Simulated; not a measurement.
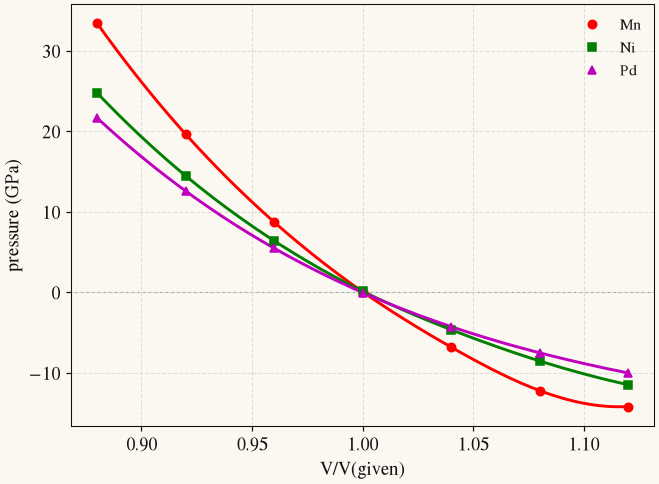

The plot gives the computed pressure against V/V(given), with one curve for each element, for Mn, Ni and Pd (all in space group Pm-3m (No. 221)).

Method: plane-wave DFT, scalar-relativistic PAW made under PBE with cores redone for the functional, no dispersion; the given relaxed cell is scaled uniformly, energy at zero smearing counts from the unscaled cell, pressure at the given Fermi-Dirac smearing is positive in compression. Level: PBE, spin-polarised.

wave cutoff 420 eV; smearing width 0.05 eV.

Settings that differ: Mn: k mesh 15×15×15; Ni: k mesh 15×15×15; Pd: k mesh 14×14×14; V(given) differs: Mn 11.97 Å³/atom, Ni 12.62 Å³/atom, Pd 17.88 Å³/atom.

Give the values behind the plot as a table.

Mn:
```json
{"V/V(given)": "0.88", "pressure (GPa)": "33.41"}
{"V/V(given)": "0.92", "pressure (GPa)": "19.65"}
{"V/V(given)": "0.96", "pressure (GPa)": "8.74"}
{"V/V(given)": "1.00", "pressure (GPa)": "0.08"}
{"V/V(given)": "1.04", "pressure (GPa)": "-6.79"}
{"V/V(given)": "1.08", "pressure (GPa)": "-12.19"}
{"V/V(given)": "1.12", "pressure (GPa)": "-14.18"}
```

Ni:
```json
{"V/V(given)": "0.88", "pressure (GPa)": "24.77"}
{"V/V(given)": "0.92", "pressure (GPa)": "14.48"}
{"V/V(given)": "0.96", "pressure (GPa)": "6.41"}
{"V/V(given)": "1.00", "pressure (GPa)": "0.15"}
{"V/V(given)": "1.04", "pressure (GPa)": "-4.63"}
{"V/V(given)": "1.08", "pressure (GPa)": "-8.51"}
{"V/V(given)": "1.12", "pressure (GPa)": "-11.46"}
```

Pd:
```json
{"V/V(given)": "0.88", "pressure (GPa)": "21.66"}
{"V/V(given)": "0.92", "pressure (GPa)": "12.59"}
{"V/V(given)": "0.96", "pressure (GPa)": "5.49"}
{"V/V(given)": "1.00", "pressure (GPa)": "-0.01"}
{"V/V(given)": "1.04", "pressure (GPa)": "-4.25"}
{"V/V(given)": "1.08", "pressure (GPa)": "-7.50"}
{"V/V(given)": "1.12", "pressure (GPa)": "-10.00"}
```

Keep in mind: search for a lower magnetic state is off.

Run times: 21 timed runs behind this (PBE equation of state) took 6.8 to 12 s of wall time each (median 9.8 s), on one thread of Intel Xeon Platinum 8259CL (Skylake/Cascade Lake). Launch command: `dft run input.yaml --threads 1 --pin off --max-ram 3584MiB --backend cpu --events-out ev --progress --plain --runs-dir out`. The hosts were shared, and the program was a development build.
